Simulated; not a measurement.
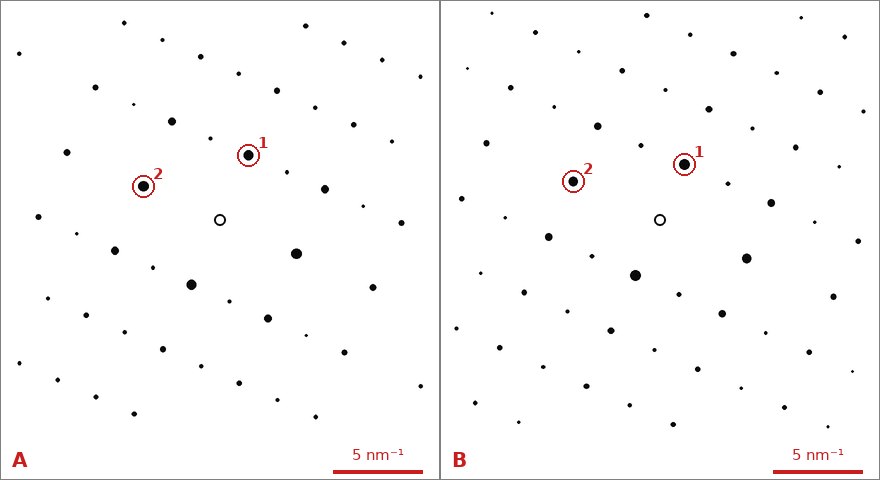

Kinematic electron diffraction patterns (300 kV, B = 0.5 Å², same scale) along [101] of the run's own cell, for the start and the end of one relaxation of ZrC with DFT PBE, scalar-relativistic, plane waves, PAW. k mesh 10×10×8. The start is a generated model structure, and the relaxation ends in the nearest stationary point of its symmetry, not necessarily the ground state. Spot 1 is -1 0 1 and spot 2 is 0 -2 0 in both.

Start structure:

```yaml
crystal:
  lattice:
    - [3.74536, 0.00000, 0.00000]
    - [0.00000, 3.74536, 0.00000]
    - [0.00000, 0.00000, 4.71946]
  atoms:
    - { symbol: Zr, position: [0.50000, 0.00000, 0.23680] }
    - { symbol: Zr, position: [0.00000, 0.50000, 0.76320] }
    - { symbol: C, position: [0.00000, 0.00000, 0.00000] }
    - { symbol: C, position: [0.50000, 0.50000, 0.00000] }
```

> Which pattern belongs to the start structure, and which to the relaxed one?

B is the start: its cell gives d(1) = 2.934 Å, d(2) = 1.873 Å and an angle of 90.0°. A is the relaxed structure, with d(1) = 2.514 Å (-14.3 %), d(2) = 2.124 Å (+13.4 %) and 90.0°.

> Name reflections whose intensity changes strongly on relaxation.

0 4 0 goes from 9 to 16 % of the strongest spot.

> What did the relaxation do to the structure and the energy?

The volume changed by -15.0 % to 14.07 Å³ an atom; with the mean shift removed, the atoms moved by up to 0.04 Å relative to the cell; the space group stayed P4/nmm (No. 129); the free energy fell by 610 meV an atom. Relaxed cell: a = 4.248 Å, b = 4.248 Å, c = 3.119 Å, α = 90.00°, β = 90.00°, γ = 90.00°.

Run time: the PBE cell relaxation behind this (4 atoms in its input) took 72 s on 2 threads of Arm Neoverse V2, with a peak memory of 0.42 GiB. Launch command: `dft run input.yaml --threads 2 --pin off --max-ram 2662MiB --backend cpu --events-out ev --progress --plain --runs-dir out`. The host was shared, so the time is rough. The program was a development build.
